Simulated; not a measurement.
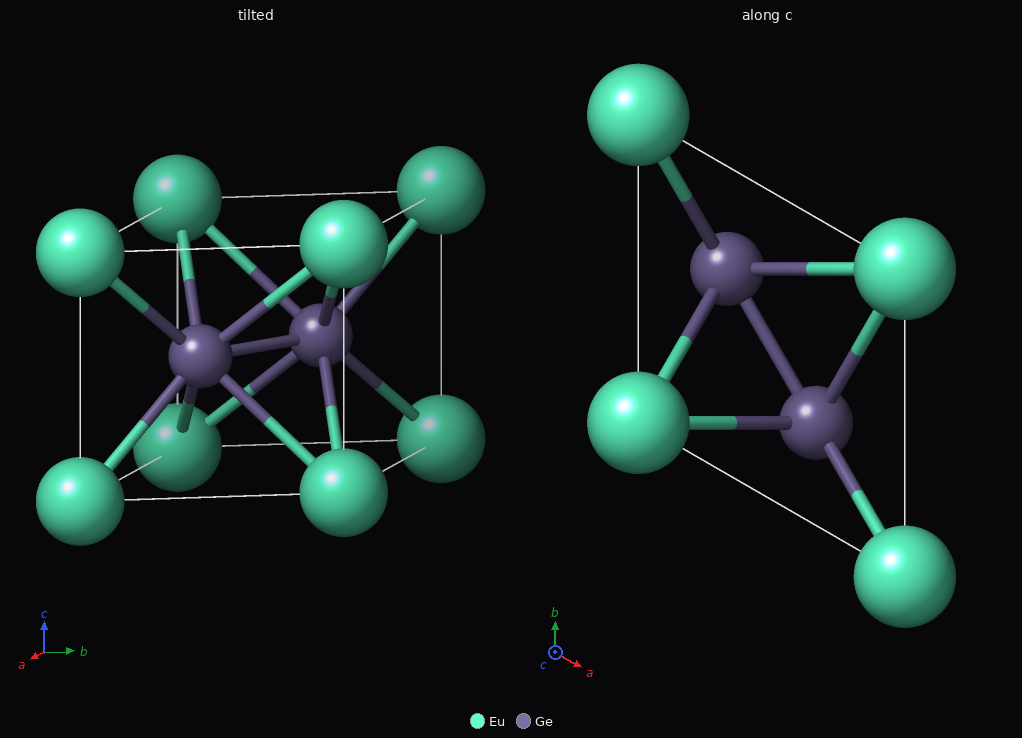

We look at a ball-and-stick model of the crystal slightly off an axis and along the c axis. The conventional unit cell is drawn as a box.

EuGe2, AlB₂ type, space group P6/mmm (No. 191), a = 4.415 Å, b = 4.415 Å, c = 4.217 Å, α = 90.00°, β = 90.00°, γ = 120.00°. Starting structure: a structure type filled with these elements by a generator (whether the compound takes this form wasn't checked). Earlier steps of the study, as a rule a relaxation of our own, may have changed the cell and positions, so they can lie some per cent off the listed ones. It was run through an electronic-structure code as a DFT input.

This one geometry was computed with an electronic-structure code (DFT, plane waves, PAW) at three levels of theory: LDA, r2SCAN and PBEsol.

Q: Which level gives the highest pressure at this volume, and what does that say about its equilibrium volume?

A: Highest: r2SCAN (-0.9 GPa), which points to the largest equilibrium volume. Lowest, with the smallest volume: LDA (-5.0 GPa). Levels within 0.5 GPa of each other can't be told apart.

Q: How does the band gap change with the level of theory?

A: All levels give a metal.

Q: Collect the results in a table.

A:
| level | cutoff (eV) | k-mesh of the run's cell | gap (eV) | pressure (GPa) | absolute moment (μB/atom) |
| --- | --- | --- | --- | --- | --- |
| LDA | 420 | 10×10×8 | metal | -5.0 | 2.31 |
| r2SCAN | 500 | 10×10×8 | metal | -0.9 | 2.34 |
| PBEsol | 420 | 10×10×8 | metal | -3.1 | 2.32 |

Gaps are taken on the k-mesh, the band path or extra points of each run.

Wall time of the runs with 3 atoms in the input: PBEsol single point, 12 s; LDA single point, 15 s; r2SCAN single point, 54 s. They ran on 2 threads of Arm Neoverse V2. Launch command: `dft run input.yaml --threads 2 --pin off --max-ram 2662MiB --backend cpu --events-out ev --progress --plain --runs-dir out`. The times give a sense of scale, and aren't a controlled comparison. The hosts were shared, and the program was a development build.
